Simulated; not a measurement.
Run report: GdCu, density-of-states calculation (part 1 of 2)

- system: GdCu (Pm-3m, 2 atoms in the cell)
- method: DFT PBE+U by linear response, scalar-relativistic, plane waves, PAW, spin-polarised

It belongs to a series of runs on one base structure; here: U by linear-response. Figures and captions count atoms from 1; the log counts them from 0 in places.

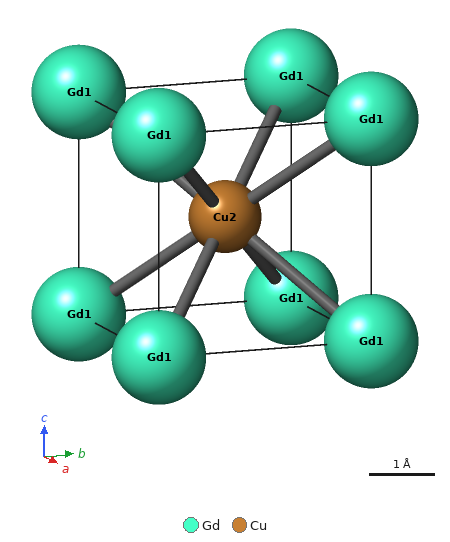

Figure 1. The structure as given in the input (ball-and-stick view of the cell of the calculation, seen slightly off an axis; atoms are numbered from 1 in the order of the input). Near neighbours in the crystal (not all of them lie inside the picture): Gd has 8 Cu at 3.03 Å; Cu has 8 Gd at 3.03 Å.

### Input file
```yaml
crystal:
  lattice:
    - [3.5020015762, 0.0, 0.0]
    - [0.0, 3.5020015762, 0.0]
    - [0.0, 0.0, 3.5020015762]
  atoms:
    - { symbol: Gd, position: [0.0, 0.0, 0.0], spin: 7.0 }
    - { symbol: Cu, position: [0.5, 0.5, 0.5] }
basis:
  ecutwfc: 420
  ecutrho_ratio: 4
kpoints:
  mp_grid: { grid: [8, 8, 8] }
hamiltonian:
  xc: pbe
  hubbard:
    sites: [{ species: Gd, l: f, u_eff: linear-response }]
    lr: { qmesh: [2, 2, 2] }
scf:
  occupations: { method: gaussian, width: 0.05 }
output:
  forces: true
  stress: true
  eigenvalues: true
  populations: true
  hubbard: { sites: [{ species: Gd, l: f }] }
  dos: { projected: true, de: 0.02 }
  write_density: true
  write_potential: true
  elf: true
  volumetric_format: npy
magnetization:
  spin_polarized: true
```

Run on 4 threads of Arm Neoverse V1, 24 GiB of memory available, shared host.

Launch command:
```bash
dft run input.yaml --threads 4 --pin off --max-ram 6144MiB --backend cpu --events-out ev --progress --plain --runs-dir out
```

### Log
```
Warning: output.stress: scf.convergence.dr2_threshold = 1e-7 eV (the SCF's general default) is looser than the 2e-10 eV advised for a printed stress (1e-10 eV for each atom of the cell: 2). What an SCF threshold leaves in a stress goes as its square root, and in the free energy as the threshold itself, and one threshold admits the most on a small cell: of the crystals measured, under no hybrid functional and no lock of the moments, on runs that ended without the residual-converged pass, on stresses that held no estimate of that error, the worst erred by over 100 MPa in a component at 1e-7 eV an atom and by under 5 at 1e-10. Set scf.convergence.dr2_threshold to 2e-10 eV or tighter. The threshold is an SCF's pass mark: one that does not reach it within its budget of iterations ends unconverged, or closes short of it on a stop that the run arms, and scf.convergence.dr2_threshold's page says what that costs each kind of run
Gd: projections on atomic orbitals take those of the free atom [Kr 4d10] 4f7 5s2 5p6 5d1 6s2, of charge +0.00 (hamiltonian.pseudopotentials.projection_atoms); the dataset's partial waves leave at most 2.5e-4 of an orbital's norm unspanned inside its sphere
Cu: projections on atomic orbitals take those of the free atom [Ne] 3s2 3p6 3d10 4s1, of charge +0.00 (hamiltonian.pseudopotentials.projection_atoms); the dataset's partial waves leave at most 2.0e-6 of an orbital's norm unspanned inside its sphere
Engine: dft, aarch64-unknown-linux-gnu
Pseudopotentials: kind: paw
Pseudopotential: Gd, paw, valence charge 18, recommended cutoff 420 eV (normal), Gd.paw
Pseudopotential: Cu, paw, valence charge 19, recommended cutoff 420 eV (normal), Cu.paw
Functional definition: PBE
  parameter kappa = 0.804
  parameter beta = 0.06672455060314922
  exchange = pbe_x(kappa = kappa, mu = beta*pi^2/3)
  correlation = pbe_c(beta = beta)
davidson cushion auto → off  (block headroom 5 ≥ Hubbard manifold empty extent 4; pin scf.eigensolver.cushion to override)
LR-U cycle 1: input U_eff = [0.000] eV
Crystal: 2 atoms, lattice volume = 42.949 Å³
Basis set: ecut = 420 eV, 847 PW (Γ), exchange–correlation on 48×48×48 points (8 copies of the dense FFT grid, shifted against one another)
Bands: 27, of which v1, the nominal top of the filled ones, is band 19 counted from 1 (18 counted from 0)
Symmetry: 48 space group operations
Space group: Pm-3m (ITA 221), of the structure as read, at distance tolerance 3.5e-5 Å
Magnetic group: BNS 221.92 (UNI 1594), of the structure as read, at distance tolerance 3.5e-5 Å
k-points: 35 of 512
Non-local potential: Gd, projectors of the file, l = 0: 3, l = 1: 2, l = 2: 2, l = 3: 3
Non-local potential: Cu, projectors of the file, l = 0: 3, l = 1: 2, l = 2: 3, l = 3: 1
PAW form: soft (Blöchl's): semilocal exchange-correlation on the pseudo side does not see the compensation charge
PAW one-centre angular grid: Gd, 590 points (default); XC on 64 Gauss nodes
PAW one-centre angular grid: Cu, 590 points (default); XC on 64 Gauss nodes
Initial density: superposition of atomic densities (chi_scale 0.1, normalization cell)
Starting moments: Σ|m| = 7 μB on 1 of 2 sites
Initial wavefunctions: pseudopotential atomic-orbital guess
Functional: x = pbe(κ = 0.804, μ = 0.2195149727645171), c = pbe(β = 0.06672455060314922)
iter 1 solved again at ethr=6.27e-2 eV; its pass at ethr=1.00e-1 eV (dr2=2.32e1 eV) is discarded
SCF iter   1: F=—  HF=-15956.995067 eV  |F-HF|=—  |Δ(HF+E_count)|=         —  Δρ=2.66e-1 (↑2.48e-1 ↓2.66e-1)  dr2=2.32e1  dr2_m=1.90e1  M=7.517 μB ∫|m|=7.682 μB  β_m=1.00  ethr=6.27e-2  ⟨swp⟩=2.0  Hψ=8439  notcnv=0
preconditioner: auto → Kerker (q_TF=auto, 2.661 Å⁻¹)  [metal: Δε(μ)=0.013 eV  Ē_g=8.542 eV  σ=0.050 eV  W_gap=0.14  n_scr=18 (ndim 8)  ℏωp=29.4 eV  f_vac=0.000  D(μ)=4.32/eV (n_scr^D=56)]
spin=Collinear: Kerker preconditioning applied to the charge; magnetization (m = ρ↑ − ρ↓) channel mixes plain (no charge-response kernel on spin).
SCF iter   2: F=—  HF=-15952.974043 eV  |F-HF|=—  |Δ(HF+E_count)|=    4.02e0  Δρ=6.58e-2 (↑5.94e-2 ↓6.58e-2)  dr2=3.47e0  dr2_m=2.75e-1  M=7.319 μB ∫|m|=7.329 μB  β_m=1.00  ethr=6.26e-2  ⟨swp⟩=3.1  Hψ=4179  notcnv=0
iter 3 solved again at ethr=7.39e-4 eV; its pass at ethr=9.38e-3 eV (dr2=2.73e-1 eV) is discarded
SCF iter   3: F=—  HF=-15954.480868 eV  |F-HF|=—  |Δ(HF+E_count)|=    1.51e0  Δρ=1.32e-2 (↑1.32e-2 ↓1.04e-2)  dr2=2.60e-1  dr2_m=3.46e-3  M=7.139 μB ∫|m|=7.152 μB  β_m=0.30  ethr=7.39e-4  ⟨swp⟩=3.0  Hψ=8265  notcnv=0  defer=2
SCF iter   4: F=—  HF=-15956.255915 eV  |F-HF|=—  |Δ(HF+E_count)|=    1.78e0  Δρ=1.38e-2 (↑1.38e-2 ↓1.33e-2)  dr2=2.83e-1  dr2_m=8.79e-4  M=7.162 μB ∫|m|=7.174 μB  β_m=1.00  ethr=7.03e-4  ⟨swp⟩=3.1  Hψ=4782  notcnv=0  defer=2
SCF iter   5: F=—  HF=-15957.204327 eV  |F-HF|=—  |Δ(HF+E_count)|=   9.48e-1  Δρ=2.35e-2 (↑2.01e-2 ↓2.35e-2)  dr2=5.87e-1  dr2_m=6.85e-3  M=7.020 μB ∫|m|=7.029 μB  β_m=0.30  ethr=7.03e-4  ⟨swp⟩=4.0  Hψ=5486  notcnv=0  defer=1
SCF iter   6: F=—  HF=-15957.487445 eV  |F-HF|=—  |Δ(HF+E_count)|=   2.83e-1  Δρ=1.36e-2 (↑1.36e-2 ↓1.32e-2)  dr2=1.92e-1  dr2_m=1.49e-2  M=7.157 μB ∫|m|=7.164 μB  β_m=1.00  ethr=7.03e-4  ⟨swp⟩=3.0  Hψ=4445  notcnv=0  defer=1
SCF iter   7: F=—  HF=-15957.632285 eV  |F-HF|=—  |Δ(HF+E_count)|=   1.45e-1  Δρ=8.75e-3 (↑8.75e-3 ↓8.58e-3)  dr2=1.05e-1  dr2_m=1.05e-4  M=7.154 μB ∫|m|=7.160 μB  β_m=0.30  ethr=5.19e-4  ⟨swp⟩=2.0  Hψ=3775  notcnv=0  defer=1
SCF iter   8: F=—  HF=-15957.721022 eV  |F-HF|=—  |Δ(HF+E_count)|=   8.87e-2  Δρ=2.22e-3 (↑1.71e-3 ↓2.22e-3)  dr2=1.50e-3  dr2_m=7.26e-4  M=7.146 μB ∫|m|=7.152 μB  β_m=0.30  ethr=2.84e-4  ⟨swp⟩=2.9  Hψ=3909  notcnv=0  defer=1
Mixer restart at iter 8: flushing history
spin-set hold released at iteration 8 (site moments contracting): the magnetisation degrees of freedom join the quasi-Newton model from the next iteration; the mixer history was flushed
SCF iter   9: F=—  HF=-15957.776304 eV  |F-HF|=—  |Δ(HF+E_count)|=   5.53e-2  Δρ=2.05e-3 (↑1.93e-3 ↓2.05e-3)  dr2=2.95e-3  dr2_m=2.63e-4  M=7.155 μB ∫|m|=7.162 μB  β_m=0.65  ethr=4.04e-6  ⟨swp⟩=4.1  Hψ=5297  notcnv=0  defer=1
SCF iter  10: F=—  HF=-15957.836818 eV  |F-HF|=—  |Δ(HF+E_count)|=   6.05e-2  Δρ=4.48e-3 (↑4.48e-3 ↓4.32e-3)  dr2=2.05e-2  dr2_m=1.62e-5  M=7.169 μB ∫|m|=7.176 μB  β_m=0.49  ethr=4.04e-6  ⟨swp⟩=4.2  Hψ=5860  notcnv=0
SCF iter  11: F=—  HF=-15957.832638 eV  |F-HF|=—  |Δ(HF+E_count)|=   4.18e-3  Δρ=1.02e-3 (↑7.76e-4 ↓1.02e-3)  dr2=1.01e-3  dr2_m=1.10e-5  M=7.169 μB ∫|m|=7.176 μB  β_m=0.55  ethr=4.04e-6  ⟨swp⟩=4.4  Hψ=5082  notcnv=0
SCF iter  12: F=—  HF=-15957.832506 eV  |F-HF|=—  |Δ(HF+E_count)|=   1.32e-4  Δρ=6.41e-4 (↑3.64e-4 ↓6.41e-4)  dr2=4.57e-4  dr2_m=1.24e-5  M=7.172 μB ∫|m|=7.180 μB  β_m=0.49  ethr=2.73e-6  ⟨swp⟩=3.0  Hψ=3966  notcnv=0
SCF iter  13: F=—  HF=-15957.832428 eV  |F-HF|=—  |Δ(HF+E_count)|=   7.80e-5  Δρ=2.11e-4 (↑2.11e-4 ↓1.51e-4)  dr2=5.64e-5  dr2_m=1.60e-6  M=7.169 μB ∫|m|=7.177 μB  β_m=0.74  ethr=1.23e-6  ⟨swp⟩=2.5  Hψ=3671  notcnv=0
SCF iter  14: F=—  HF=-15957.832436 eV  |F-HF|=—  |Δ(HF+E_count)|=   7.31e-6  Δρ=2.37e-4 (↑2.37e-4 ↓2.24e-4)  dr2=6.54e-5  dr2_m=5.74e-7  M=7.170 μB ∫|m|=7.177 μB  β_m=0.80  ethr=1.53e-7  ⟨swp⟩=3.1  Hψ=3897  notcnv=0
SCF iter  15: F=—  HF=-15957.832431 eV  |F-HF|=—  |Δ(HF+E_count)|=   4.92e-6  Δρ=7.40e-5 (↑5.28e-5 ↓7.40e-5)  dr2=3.92e-6  dr2_m=2.62e-7  M=7.169 μB ∫|m|=7.177 μB  β_m=0.90  ethr=1.53e-7  ⟨swp⟩=3.0  Hψ=3578  notcnv=0
SCF iter  16: F=—  HF=-15957.832430 eV  |F-HF|=—  |Δ(HF+E_count)|=   8.91e-8  Δρ=1.19e-5 (↑1.19e-5 ↓5.98e-6)  dr2=6.06e-8  dr2_m=1.05e-8  M=7.169 μB ∫|m|=7.177 μB  β_m=0.86  ethr=1.06e-8  ⟨swp⟩=3.6  Hψ=3757  notcnv=0
SCF iter  17: F=—  HF=-15957.832431 eV  |F-HF|=—  |Δ(HF+E_count)|=   2.53e-8  Δρ=4.23e-6 (↑4.23e-6 ↓3.11e-6)  dr2=6.15e-9  dr2_m=2.76e-9  M=7.169 μB ∫|m|=7.177 μB  β_m=0.93  ethr=1.64e-10  ⟨swp⟩=4.5  Hψ=4686  notcnv=0
SCF iter  18: F=—  HF=-15957.832431 eV  |F-HF|=—  |Δ(HF+E_count)|=   4.28e-9  Δρ=1.37e-6 (↑5.96e-7 ↓1.37e-6)  dr2=1.05e-9  dr2_m=1.05e-10  M=7.169 μB ∫|m|=7.177 μB  β_m=0.97  ethr=1.66e-11  ⟨swp⟩=3.2  Hψ=3617  notcnv=0
SCF iter  19: F=—  HF=-15957.832431 eV  |F-HF|=—  |Δ(HF+E_count)|=  5.24e-10  Δρ=1.38e-6 (↑1.38e-6 ↓1.36e-6)  dr2=2.13e-9  dr2_m=6.78e-12  M=7.169 μB ∫|m|=7.177 μB  β_m=0.89  ethr=2.84e-12  ⟨swp⟩=3.8  Hψ=4240  notcnv=0
SCF iter  20: F=—  HF=-15957.832431 eV  |F-HF|=—  |Δ(HF+E_count)|=  3.15e-10  Δρ=1.18e-7 (↑6.77e-8 ↓1.18e-7)  dr2=3.55e-12  dr2_m=2.21e-12  M=7.169 μB ∫|m|=7.177 μB  β_m=0.94  ethr=2.84e-12  ⟨swp⟩=2.0  Hψ=6818  notcnv=0
SCF iter  21: F=-15957.832431 eV  HF=-15957.832431 eV  |F-HF|=3.64e-12  |Δ(HF+E_count)|=  3.64e-12  Δρ=3.25e-8 (↑2.07e-8 ↓3.25e-8)  dr2=6.51e-13  dr2_m=7.52e-14  M=7.169 μB ∫|m|=7.177 μB  ethr=1.10e-12 (applied; sched 1.00e-12)  ⟨swp⟩=2.0  Hψ=3192  notcnv=0
SCF 1 converged in 21 iterations: F = -15957.832431 eV  dr2 = 6.51e-13
  greatest PAW one-centre occupation: 1.000 electrons in one spin orbital (limit 2), on the Cu atom at site 1 (counted from 0), in its partial waves of l = 0
LR-U reference ψ shed before the perturbed-orbit SCFs — 0.02 GiB of wavefunction and exchange-operator storage released
NSCF: frozen V_eff on 35 k-points
NSCF: frozen V_eff on 150 k-points
DFPT response loops at q = (0, 0, -0.5) (fractional): preconditioner auto → Kerker (q_TF=auto, 2.661 Å⁻¹) (partly filled bands, converged f_vac=0.000); β = 1.00, the filter's whole step (`scf.mixing.beta` (0.30) is not read by the response loops under this deck's `scf.mixing.preconditioner`; to damp them name `kerker` or `kerker_dos`, under which they read `scf.mixing.beta`, and type it under 1.00, their step now; both keys bind the ground state too); Broyden in place of MSR1
NSCF: frozen V_eff on 150 k-points
DFPT response loops at q = (0, -0.5, -0.5) (fractional): mixed as the last ones told, above
NSCF: frozen V_eff on 35 k-points
DFPT response loops at q = (0, 0, 0) (fractional): mixed as the last ones told, above
NSCF: frozen V_eff on 70 k-points
DFPT response loops at q = (-0.5, -0.5, -0.5) (fractional): mixed as the last ones told, above
LR-U cycle 1: largest |computed − input| of the U and V asked for = 4.6856 eV
LR-U result after 1 cycle(s), on the 2×2×2 q mesh at shift [0, 0, 0]:
  orbit [0]: n₀ = 7.1228, χ₀ = -0.2225 eV⁻¹, χ = -0.1089 eV⁻¹, U = 4.686 eV (written back: yes)
  q = [0.0000, 0.0000, 0.0000], weight 0.1250: sites [0] shifted on 35 pairs of k-points with 27 bands, 8 passes, the loops' stops and last bands leave some 2.9e-5 eV⁻¹ in χ
  q = [0.0000, 0.0000, -0.5000], weight 0.3750: sites [0] shifted on 75 pairs of k-points with 27 bands, 7 passes, the loops' stops and last bands leave some 3.5e-5 eV⁻¹ in χ
  q = [0.0000, -0.5000, -0.5000], weight 0.3750: sites [0] shifted on 75 pairs of k-points with 27 bands, 7 passes, the loops' stops and last bands leave some 3.2e-5 eV⁻¹ in χ
  q = [-0.5000, -0.5000, -0.5000], weight 0.1250: sites [0] shifted on 35 pairs of k-points with 27 bands, 7 passes, the loops' stops and last bands leave some 2.7e-5 eV⁻¹ in χ
```

The run behind this (2 atoms in its input) took 31 s of wall time on 4 threads of Arm Neoverse V1. The machine was shared, and the program was a development build.
